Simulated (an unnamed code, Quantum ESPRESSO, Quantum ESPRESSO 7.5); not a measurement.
# silicene, 1 layer in a field-effect set-up

Wanted: induced charge and band edges of silicene, 1 layer beside a charged plate.

Calculated with Quantum ESPRESSO 7.5; plane-wave DFT, PBE, PseudoDojo norm-conserving pseudopotentials (geometry by the unnamed code with PAW datasets; geometry under PBE).

**1. Set-up**

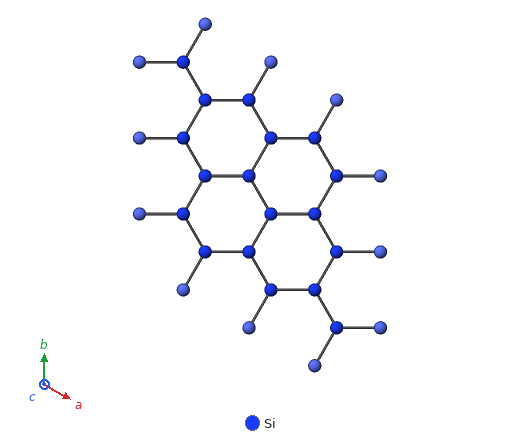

Start, viewed from above; silicon blue. 3×3×1 cells are drawn. Some periodic images of atoms are drawn too.

The cell holds 2 atoms: 2 Si. Its edges and angles: a = 3.870 Å, b = 3.870 Å, c = 22.450 Å, α = 90.0°, β = 90.0°, γ = 120.0°. It derives from Si. Vacuum lies along c.

**2. Geometry from the unnamed code**

A relaxation in the unnamed code fixes the structure of this slab for the runs on it.

Input file input.yaml:

```yaml
crystal:
  lattice:
    - [3.87, 0.0, 0.0]
    - [-1.935, 3.3515183126, 0.0]
    - [0.0, 0.0, 22.45]
  atoms:
    - { symbol: Si, position: [0.6666666667, 0.3333333333, 0.4899777283] }
    - { symbol: Si, position: [0.3333333333, 0.6666666667, 0.5100222717] }
kpoints:
  mp_grid: { grid: [12, 12, 1] }
hamiltonian:
  xc: pbe
scf:
  occupations: { method: fermi_dirac, width: 0.05 }
  convergence: { dr2_threshold: 1.0e-08 }
efield:
  axis: 3
  dipole_correction: true
  ramp_position: 0.97
  ramp_width: 0.04
relax:
  f_tol: 0.01
  cell: { fix: [c, alpha, beta] }
output:
  write_potential: true
  write_density: true
  volumetric_format: npy
```

Run with:

```
> dft run input.yaml --threads 2 --pin off --max-ram 4096MiB --backend cpu --events-out ev --progress --plain --runs-dir out
```

Numbers of over 12 decimals in the logs are rounded to 6 here.

What it wrote:

```text
Warning: relax.cell: scf.convergence.dr2_threshold = 1e-8 eV is looser than the 2e-10 eV advised for a relaxation that steers and ends on the stress (1e-10 eV for each atom of the cell: 2). What an SCF threshold leaves in a stress goes as its square root, and in the free energy as the threshold itself, and one threshold admits the most on a small cell: [figures from the program's tests cut] Set scf.convergence.dr2_threshold to 2e-10 eV or tighter. The threshold is an SCF's pass mark: one that does not reach it within its budget of iterations ends unconverged, or closes short of it on a stop that the run arms, and scf.convergence.dr2_threshold's page says what that costs each kind of run
Engine: dft, aarch64-unknown-linux-gnu
Pseudopotentials: kind: paw
Pseudopotential: Si, paw, valence charge 4, recommended cutoff 420 eV (normal), Si.paw
Functional definition: PBE
  parameter kappa = 0.804
  parameter beta = 0.066725
  exchange = pbe_x(kappa = kappa, mu = beta*pi^2/3)
  correlation = pbe_c(beta = beta)
Crystal: 2 atoms, lattice volume = 291.185 Å³
Basis set: ecut = 420 eV, 5751 PW (Γ), exchange–correlation on 54×54×320 points (8 copies of the dense FFT grid, shifted against one another)
Bands: 8, of which v1, the nominal top of the filled ones, is band 4 counted from 1 (3 counted from 0)
Symmetry: 6 space group operations
k-points: 19 of 144 (time reversal used)
Non-local potential: Si, projectors of the file, l = 0: 2, l = 1: 2, l = 2: 2
PAW form: soft (Blöchl's): semilocal exchange-correlation on the pseudo side does not see the compensation charge
PAW one-centre angular grid: Si, 110 points (default); XC on 64 Gauss nodes
Initial density: superposition of atomic densities (neutral atoms: chi_scale 0, normalization atom), corrected by the library's trained network
Initial wavefunctions: pseudopotential atomic-orbital guess
Functional: x = pbe(κ = 0.804, μ = 0.219515), c = pbe(β = 0.066725)
SCF iter   1: F=—  HF=-1270.335467 eV  |F-HF|=—  |Δ(HF+E_count)|=         —  Δρ=6.48e-4  dr2=1.78e-3  ethr=1.77e-3  p=-0.000 e·Å  D=-2.60e-7 V/Å  ΔV_dip=0.00 eV  dr2_dipole=7.02e-9  V_vac-E_F(+/−)=4.67/4.67 eV  ⟨swp⟩=8.7  Hψ=1688  notcnv=0
efield: sawtooth ramp at fractional position 0.9700 (set: `efield.ramp_position`, or a place that a band, a saddle search or an elastic batch's reference lends), width 0.0400; the density the first Hamiltonian is built on has a dipole p = -0.000 e·Å; the dipole correction subtracts the counter field D = -2.60e-7 V/Å, which shifts the + side's vacuum level by +0.00 eV against the − side's; the planar-averaged density in the ramp window peaks in size at 4.6e-7 e/Å³
preconditioner: auto → LDOS  [metal: Δε(μ)=0.556 eV  Ē_g=8.396 eV  σ=0.050 eV  W_gap=0.50  n_scr=10 (ndim 8)  ℏωp=6.2 eV  f_vac=0.763  D(μ)=0.28/eV (n_scr^D=2)  β→1.0]
SCF iter   2: F=—  HF=-1270.340321 eV  |F-HF|=—  |Δ(HF+E_count)|=   4.85e-3  Δρ=1.16e-4  dr2=4.33e-5  ethr=2.23e-5  p=0.000 e·Å  D=4.33e-5 V/Å  ΔV_dip=-0.00 eV  dr2_dipole=5.01e-8  V_vac-E_F(+/−)=4.59/4.60 eV  ⟨swp⟩=3.3  Hψ=462  notcnv=0
SCF iter   3: F=—  HF=-1270.340337 eV  |F-HF|=—  |Δ(HF+E_count)|=   1.59e-5  Δρ=2.26e-5  dr2=3.24e-6  ethr=5.42e-7  p=-0.000 e·Å  D=-5.37e-5 V/Å  ΔV_dip=0.00 eV  dr2_dipole=8.89e-8  V_vac-E_F(+/−)=4.60/4.60 eV  ⟨swp⟩=2.1  Hψ=236  notcnv=0
SCF iter   4: F=—  HF=-1270.340338 eV  |F-HF|=—  |Δ(HF+E_count)|=   8.14e-7  Δρ=8.69e-6  dr2=1.02e-6  ethr=4.04e-8  p=0.000 e·Å  D=6.46e-5 V/Å  ΔV_dip=-0.00 eV  dr2_dipole=1.25e-7  V_vac-E_F(+/−)=4.60/4.60 eV  ⟨swp⟩=2.2  Hψ=223  notcnv=0
SCF iter   5: F=—  HF=-1270.340338 eV  |F-HF|=—  |Δ(HF+E_count)|=   3.35e-9  Δρ=3.44e-6  dr2=1.14e-7  ethr=1.27e-8  p=-0.000 e·Å  D=-2.06e-5 V/Å  ΔV_dip=0.00 eV  dr2_dipole=1.24e-8  V_vac-E_F(+/−)=4.60/4.60 eV  ⟨swp⟩=2.2  Hψ=191  notcnv=0
SCF iter   6: F=-1270.340338 eV  HF=-1270.340338 eV  |F-HF|=8.32e-9  |Δ(HF+E_count)|=   2.91e-8  Δρ=1.08e-6  dr2=8.76e-9  ethr=1.25e-10  p=-0.000 e·Å  D=-5.26e-6 V/Å  ΔV_dip=0.00 eV  dr2_dipole=8.50e-10  V_vac-E_F(+/−)=4.60/4.60 eV  ⟨swp⟩=7.9  Hψ=920  notcnv=0
SCF 1 converged in 6 iterations: F = -1270.340338 eV  dr2 = 8.76e-9
  greatest PAW one-centre occupation: 0.650 electrons in one spin orbital (limit 2), on the Si atom at site 0 (counted from 0), in its partial waves of l = 0
relax step   1: F+E_penalty+E_count = -1270.34033778 eV  Δ(F+E_penalty+E_count) = +0.000e0 eV  max|allowed force component| = 1.670e-3 eV/Å  Δτ_max = 0.0000 Å  P = -0.011 GPa  Ω = 291.185 Å³  fix = [c, alpha, beta]  reactions: c +0.000 GPa  (6 SCF iters, accepted)
Initial density: handed on by an earlier stage of this run
Initial wavefunctions: pseudopotential atomic-orbital guess (no wavefunctions were taken with the density)
iter 1 solved again at ethr=7.51e-7 eV; its pass at ethr=3.10e-3 eV (dr2=6.01e-5 eV) is discarded
SCF iter   1: F=—  HF=-1270.340339 eV  |F-HF|=—  |Δ(HF+E_count)|=         —  Δρ=1.14e-6  dr2=9.15e-9  ethr=7.51e-7  p=-0.000 e·Å  D=-5.26e-6 V/Å  ΔV_dip=0.00 eV  dr2_dipole=8.19e-10  V_vac-E_F(+/−)=4.60/4.60 eV  ⟨swp⟩=3.7  Hψ=2185  notcnv=0
efield: sawtooth ramp at fractional position 0.9700 (set: `efield.ramp_position`, or a place that a band, a saddle search or an elastic batch's reference lends), width 0.0400; the density the first Hamiltonian is built on has a dipole p = -0.000 e·Å; the dipole correction subtracts the counter field D = -5.26e-6 V/Å, which shifts the + side's vacuum level by +0.00 eV against the − side's; the planar-averaged density in the ramp window peaks in size at 6.1e-9 e/Å³
eigensolver tolerance schedule: the retry pair's looser diagonalisation over-reported the residual by 6567.19 of it (diagonalisation noise at an unbounded share of the residual, at the tolerance the schedule requests for it); recorded, not acted on — ethr = c·dr2/N_el stays at c = 1.0e-1
preconditioner: auto → LDOS  [insulator: Δε(μ)=0.555 eV  Ē_g=8.403 eV  σ=0.050 eV  W_gap=0.50  n_scr=10 (ndim 8)  ℏωp=6.2 eV  f_vac=0.747  D(μ)=0.28/eV (n_scr^D=2)  ε∞_Penn≈1.5  β→1.0]
SCF iter   2: F=—  HF=-1270.340338 eV  |F-HF|=—  |Δ(HF+E_count)|=   1.55e-6  Δρ=1.15e-6  dr2=1.86e-8  ethr=1.14e-10  p=0.000 e·Å  D=8.78e-6 V/Å  ΔV_dip=-0.00 eV  dr2_dipole=2.29e-9  V_vac-E_F(+/−)=4.60/4.60 eV  ⟨swp⟩=14.7  Hψ=1415  notcnv=0
SCF iter   3: F=-1270.340338 eV  HF=-1270.340338 eV  |F-HF|=4.77e-11  |Δ(HF+E_count)|=  8.43e-10  Δρ=3.42e-7  dr2=7.42e-10  ethr=1.14e-10  p=-0.000 e·Å  D=-1.48e-6 V/Å  ΔV_dip=0.00 eV  dr2_dipole=6.54e-11  V_vac-E_F(+/−)=4.60/4.60 eV  ⟨swp⟩=7.2  Hψ=878  notcnv=0
SCF 2 converged in 3 iterations: F = -1270.340338 eV  dr2 = 7.42e-10
relax step   2: F+E_penalty+E_count = -1270.34033779 eV  Δ(F+E_penalty+E_count) = -5.390e-9 eV  max|allowed force component| = 1.673e-3 eV/Å  Δτ_max = 0.0000 Å  P = -0.011 GPa  Ω = 291.185 Å³  fix = [c, alpha, beta]  reactions: c +0.000 GPa  stress off target by 1.64e-2 GPa on what of the cell is left free  SCF on the basis re-selected at this cell (its energy is not comparable with the rows above)  (3 SCF iters)
basis re-selected at this cell: Δ(F+E_penalty+E_count) = -5.390e-9 eV, ΔP = -0.000 GPa vs the last step (what re-selecting the basis moved, of the pressure what is left beyond the Pulay correction that the steps carried, after the strain that the cell walked since its last selection, with what the two solves' SCF thresholds leave and, on support functions, any second-order correction that the steps lacked; it is no m [...]
SCF converged after 3 iterations
Free energy (F): -1270.340338 eV
Harris-Foulkes:  -1270.340338 eV  (|F-HF|=4.77e-11)
Internal energy: -1270.338407 eV  (E = F + TS)
E sigma→0 (E₀):  -1270.339373 eV
Entropy (-TS):   -0.001930 eV (-0.965 meV/atom)
Fermi energy:    -3.069816 eV
Dipole field:    D = 0.000008 V/Å  (p = 0.000012 e·Å, saw-weighted, corrected)
Work function:   Φ+ = 4.5984 eV   Φ− = 4.5986 eV
Levels:          The Fermi level and band energies are counted from a zero that moves with the ramp; work functions are not
--- Per-component energies (eV) ---
  E_band       = -64.104558
  E_kinetic    = 77.629038
  E_local      = -1403.280637  (includes V_loc(G=0)·N_el)
  E_nonlocal   = 52.280383
  E_hartree    = 652.384994
  E_xc         = -108.462757
  E_vxc        = -90.789676  (∫ρ·V_xc dr)
  E_paw        = -1025.327797  (= ΣΔE_a)
  E_vpaw       = -4.713404  (= ΣTr[D̂ρ^β])
  E_aug_tail   = 0.000013  (compensation charges beyond the density's cutoff)
  E_efield     = 0.000000  (sawtooth field / dipole correction)
  E_vefield    = -0.000014  (∫n·V_field dr)
  E_ewald      = 484.438356
  E_smearing   = -0.001930  (= −TS)
  E_closure    = -0.000000  (closes the sum)
  Σ components = -1270.340338   (vs F -1270.340338, Δ=0.00e0)
--- Forces (eV/Å), atoms counted from 1 ---
  atom   1  Si     0.00000000    -0.00000000    -0.00168064
  atom   2  Si    -0.00000000     0.00000000     0.00166592
  max |Σ_I F_I| component: 1.47e-5 eV/Å
--- Stress (GPa, compression-positive) ---
       -0.016447      -0.000000      -0.000000
       -0.000000      -0.016447       0.000000
       -0.000000       0.000000       0.000381
  P = ⅓ Tr σ = -0.0108 GPa (-0.108 kbar)
--- Band table (eV; the first three rows and the last of 19) ---
  k-point 0: bands = ["-14.1543", "-6.2285", "-4.3386", "-4.3386", "-1.2233", "-0.4871", "-0.1030", "-0.1030"]
  k-point 1: bands = ["-14.0734", "-6.1739", "-4.9442", "-4.4818", "-0.8173", "-0.4331", "-0.0254", "0.1961"]
  k-point 2: bands = ["-13.8327", "-6.3805", "-5.7199", "-4.8108", "-0.9749", "-0.3112", "0.9870", "1.0159"]
  k-point 18: bands = ["-10.9088", "-10.9088", "-7.5391", "-3.0698", "-3.0698", "0.9431", "2.5719", "3.0113"]
--- Relaxed structure (1 steps of the walk, 1 accepted, 1 SCFs on fresh bases) ---
  F+E_penalty+E_count = -1270.34033779 eV   max|allowed force component| = 1.673e-3 eV/Å   (the final SCF, on the basis selected at the relaxed cell)
  cell:  # Å, volume = 291.1849 Å³
    - [3.870000, 0.0, 0.0]
    - [-1.935000, 3.351518, 0.0]
    - [0.0, 0.0, 22.45]
  atoms:
    - { symbol: Si, position: [0.666667, 0.333333, 0.489978] }
    - { symbol: Si, position: [0.333333, 0.666667, 0.5100222717] }
```

Run time: 6.7 s. Hardware: 2 threads of Arm Neoverse V1, shared host; peak memory 0.43 GiB; 13 s of CPU time.

Little changed from the start: no atom moved by 0.005 Å and no cell edge by 0.1 %.

This step gave:

- free energy: -1270.3403 eV
- energy at zero smearing: -1270.3394 eV
- smearing term TS: 0.001930 eV
- Fermi energy: -3.070 eV
- gap by band count: 7.26e-6 eV
- symmetry operations: 6
- work function of the upper face: 4.598 eV
- work function of the lower face: 4.599 eV
- dipole along the normal: 1.21e-5 e·Å

(Continued in part 2 of 7.)

[Logs are printed without paths, hosts, clocks, repeated set-up lines and the standing remarks that a program may print on its own settings, such as how far it seeks lower states.]

[Hosts, paths, dates, database ids (printed as entryN), source tags and the programs' standing remarks are cut or masked in the printed files.]

[Maps of the electrostatic potential energy from the unnamed code leave out the sawtooth potential of an applied field or a dipole correction, so their vacuum need not be flat; planar profiles and work functions include it.]
